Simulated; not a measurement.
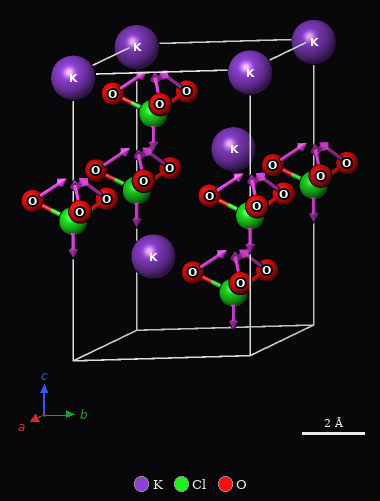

One vibrational mode of a crystal of KClO3 (a generated structure) at the zone centre. Displacements are drawn as pink arrows; their common scale and sign are arbitrary. Style: ball-and-stick. Shown: the conventional cell (3 times the calculation's cell), slightly off an axis. Lengths and directions refer to the drawn axes. Only the shorter bonds are drawn.

Level of theory: DFT PBE, scalar-relativistic, plane waves, PAW.

Input file:
```yaml
crystal:
  lattice:
    - [2.8995399032, 1.6740501437, 3.1395928967]
    - [-2.8995399032, 1.6740501437, 3.1395928967]
    - [0.0, -3.3481002873, 3.1395928967]
  atoms:
    - { symbol: K, position: [0.9891929285, 0.9891929285, 0.9891929285] }
    - { symbol: Cl, position: [0.4887172386, 0.4887172386, 0.4887172386] }
    - { symbol: O, position: [0.4091559662, 0.4091559662, 0.8283226589] }
    - { symbol: O, position: [0.4091559662, 0.8283226589, 0.4091559662] }
    - { symbol: O, position: [0.8283226589, 0.4091559662, 0.4091559662] }
basis:
  ecutwfc: 420
kpoints:
  mp_grid: { grid: [6, 6, 6] }
hamiltonian:
  xc: pbe
scf:
  occupations: { method: fixed }
output:
  eigenvalues: true
phonons:
  method: dfpt
  dielectric: true
  rigid_motions: translations
  eigenvectors: true
  qmesh: [2, 2, 2]
  temperatures: { t_max: 1000, t_step: 100 }
  qpath:
    path:
      - [[0.0, 0.0, 0.0], [0.5, 0.5, 0.5], [0.64379416, 0.35620584, 0.5]]
      - [[0.5, -0.35620584, 0.35620584], [0.5, 0.0, 0.0], [0.0, 0.0, 0.0], [0.42810292, -0.42810292, 0.0]]
      - [[0.57189708, 0.0, 0.42810292], [0.5, 0.0, 0.5], [0.0, 0.0, 0.0]]
    npoints: 8
```

Command:
```bash
dft run input.yaml --threads 1 --pin off --max-ram 2560MiB --backend cpu --events-out ev --progress --plain --runs-dir out
```

Frequencies are those without the non-analytic (LO–TO) term.

Q: Give the symmetry, activity and frequency of this mode.

A: This is the A₁ mode at 71.5 meV, optical level 6 of 8, counted from below, infrared- and Raman-active by symmetry. The K atoms hardly move; the kinetic energy is shared as O 70 %, Cl 30 %. Its infrared intensity is 0.83 (D/Å)²/amu.

Timing: the PBE phonon run behind this took 12 min on one thread of Arm Neoverse V1, with a peak memory of 1.1 GiB. The host was shared with other jobs. The program was a development build.
